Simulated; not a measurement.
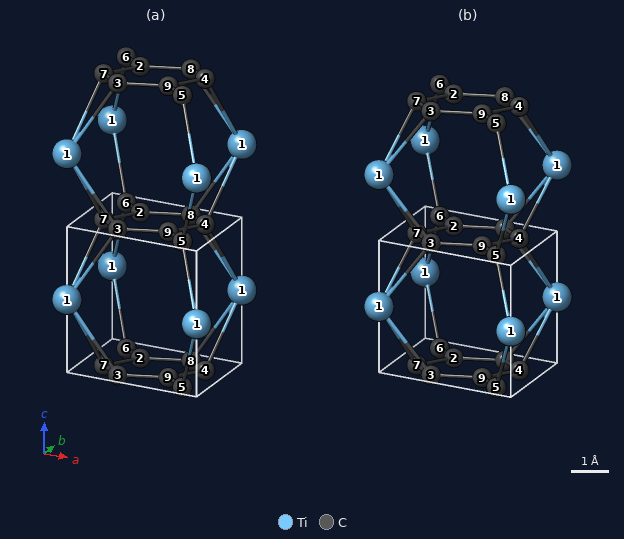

The structure of a crystal of TiC8 (a generated structure, set up in P6/mmm) (coarse preliminary run) before (left) and after (right) a relaxation, at one scale.

A ball-and-stick model of the cell of the calculation, repeated 1 × 1 × 2 with one cell outlined, seen slightly off an axis.

The calculation used DFT PBE+D3(BJ), scalar-relativistic, plane waves, PAW.

Input
```yaml
crystal:
  lattice:
    - [4.91203602, 0.0, 0.0]
    - [-2.45601801, 4.25394798, 0.0]
    - [0.0, 0.0, 4.02041052]
  atoms:
    - { symbol: Ti, position: [0.0, 0.0, 0.5] }
    - { symbol: C, position: [0.33333333, 0.66666667, 0.0] }
    - { symbol: C, position: [0.33333333, 0.16666667, 0.0] }
    - { symbol: C, position: [0.83333333, 0.66666667, 0.0] }
    - { symbol: C, position: [0.83333333, 0.16666667, 0.0] }
    - { symbol: C, position: [0.16666667, 0.83333333, 0.0] }
    - { symbol: C, position: [0.16666667, 0.33333333, 0.0] }
    - { symbol: C, position: [0.66666667, 0.83333333, 0.0] }
    - { symbol: C, position: [0.66666667, 0.33333333, 0.0] }
basis:
  ecutwfc: 420
kpoints:
  mp_grid: { grid: [6, 6, 4] }
hamiltonian:
  xc: pbe
  dispersion: d3bj
scf:
  occupations: { method: gaussian, width: 0.1 }
  lower_state_search: "off"
output:
  forces: true
  stress: true
  eigenvalues: true
relax:
  adjacent_minimum: "off"
  f_tol: 0.04
  max_steps: 70
  cell: { stress_tol: 0.4 }
```

Command:
```bash
dft run input.yaml --threads 1 --pin off --max-ram 2048MiB --backend cpu --events-out ev --progress --plain --runs-dir out
```

> Summarise the run.

The largest moves relative to the cell, 0.013 Å, are those of C3, C4, C5, C6, C7 and C8. C8 goes along [−2 −1 0]. Ti stays in place. Cell: a = b 4.912 → 5.001 Å (+1.8 %), c 4.020 → 3.637 Å (−9.5 %). Volume −6.2 %. Some distances before and after: Ti1–C3 2.460 → 2.330 Å, C3–C6 1.418 → 1.457 Å, C2–C6 1.418 → 1.430 Å. Bond angles that change, for instance: Ti1–C8–Ti1 109.6° → 102.6°, Ti1–C8–C2 125.2° → 128.7°. The space group stays P6/mmm (No. 191). After 4 accepted moves (6 points after the start) the energy has fallen by 61.9 meV per atom. Largest force component: 0.61 eV/Å at the start, 0.00056 eV/Å at the end. Pressure: 5.21 GPa at the start and −0.01 GPa at the end. The SCF was repeated twice at an unchanged geometry on a basis and grid sized afresh for the cell, which shifted the energy by 0.7 meV per atom at most. The run took 20 s on 1 thread of Intel(R) Xeon(R) Platinum 8375C CPU @ 2.90GHz (Ice Lake) (shared host), peak memory 0.41 GiB.

Limits of the set-up: the k-point mesh may be coarse for a cell with partly filled bands.
